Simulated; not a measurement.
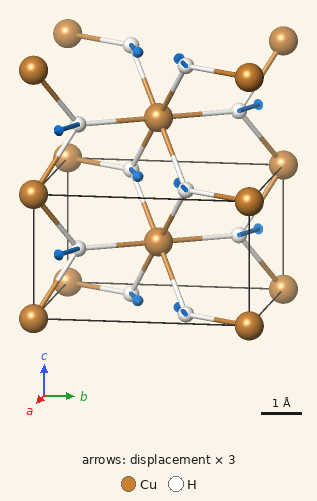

A relaxation of solid CuH₂ (a generated structure, set up in Pnnm) (coarse preliminary run). The starting structure is drawn; blue arrows show the displacements (the part carried along by the change of the cell is left out), magnified 3 times.

A ball-and-stick model of the cell of the calculation, repeated 1 × 1 × 2 with one cell outlined, seen slightly off an axis.

Theory: DFT PBE, scalar-relativistic, plane waves, PAW. Settings: plane-wave cutoff 420 eV; k-point mesh 4 × 4 × 6; occupations gaussian; smearing width 0.1 eV; no spin polarisation; cell and atoms relaxed; force threshold 0.04 eV/Å; at most 70 steps.

Which element moves most?

Hydrogen: up to 0.41 Å, against 0.00 Å for copper.

What happened in the run?

After 11 accepted moves (12 points after the start) the energy has fallen by 845 meV per atom. The largest force component goes from 0.58 to 0.0047 eV/Å. The pressure goes from −16.42 to −0.19 GPa. The SCF was repeated once at an unchanged geometry on a basis and grid sized afresh for the cell, which shifted the energy by 1.8 meV per atom at most. The largest moves relative to the cell, 0.41 Å, are those of H atoms. Cu stays in place. Cell: a 5.005 → 4.863 Å (−2.8 %), b 5.592 → 5.228 Å (−6.5 %), c 3.229 → 2.385 Å (−26.1 %). Volume −32.9 %. Among the contacts that change: Cu–Cu 3.229 → 2.385 Å, Cu–H 2.245 → 1.628 Å, Cu–H 2.245 → 2.471 Å. The space group stays Pnnm (No. 58). The run took 64 s on 1 thread of Intel(R) Xeon(R) Processor @ 2.70GHz, on a shared host, peak memory 0.42 GiB.

Limits of the set-up: without a dispersion correction the spacing of layers or molecules that only dispersion holds together is unreliable.
